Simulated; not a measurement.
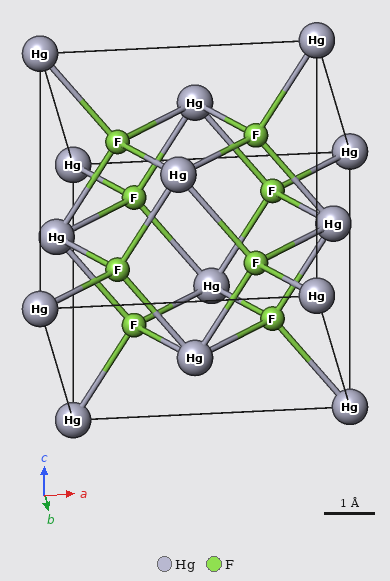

Phonons of a crystal of HgF$_{2}$ (a generated structure), at the zone centre. The picture is a ball-and-stick view of the conventional cell (4 times the calculation's cell), seen from a free direction. Lengths and directions refer to the drawn axes.

The calculation used DFT PBE, scalar-relativistic, plane waves, PAW.

Input
```yaml
crystal:
  lattice:
    - [0.0, 2.8221457654, 2.8221457654]
    - [2.8221457654, 0.0, 2.8221457654]
    - [2.8221457654, 2.8221457654, 0.0]
  atoms:
    - { symbol: Hg, position: [0.0, 0.0, 0.0] }
    - { symbol: F, position: [0.75, 0.75, 0.75] }
    - { symbol: F, position: [0.25, 0.25, 0.25] }
basis:
  ecutwfc: 420
kpoints:
  mp_grid: { grid: [8, 8, 8] }
hamiltonian:
  xc: pbe
scf:
  occupations: { method: fixed }
output:
  eigenvalues: true
phonons:
  method: dfpt
  dielectric: true
  rigid_motions: translations
  eigenvectors: true
  qmesh: [2, 2, 2]
  temperatures: { t_max: 1000, t_step: 100 }
  qpath:
    path:
      - [[0.0, 0.0, 0.0], [0.5, 0.0, 0.5], [0.625, 0.25, 0.625]]
      - [[0.375, 0.375, 0.75], [0.0, 0.0, 0.0], [0.5, 0.5, 0.5], [0.5, 0.25, 0.75], [0.5, 0.0, 0.5]]
    npoints: 8
```

Run as
```bash
dft run input.yaml --threads 1 --pin off --max-ram 2048MiB --backend cpu --events-out ev --progress --plain --runs-dir out
```

Frequencies are those without the non-analytic (LO–TO) term.

**Which optical modes does it have, at what frequencies, and is it stable there?**

The calculation's cell holds 3 atoms, so there are 6 optical modes, in 2 levels. The optical modes span T₁u + T₂g. No level is unstable.

```tsv
level	symmetry	frequency (cm⁻¹)	activity
1	T₁u	164	infrared-active
2	T₂g	221	Raman-active
```

The displacement patterns (one member of each degenerate set):

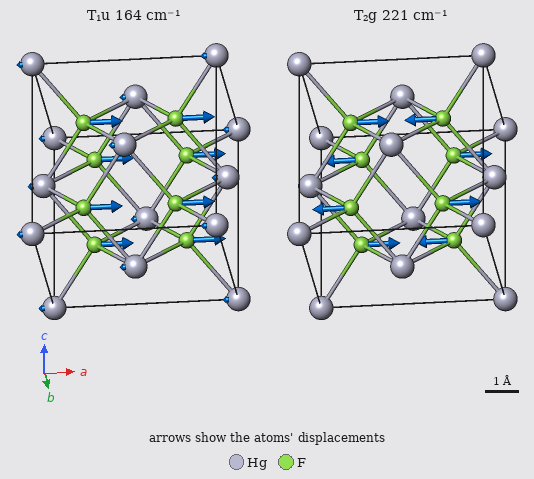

Cost: the PBE phonon run behind this needed 2.7 min of wall time on one thread of Arm Neoverse V2, with a peak memory of 0.7 GiB. The host was shared, so the time is rough. The program was a development build.
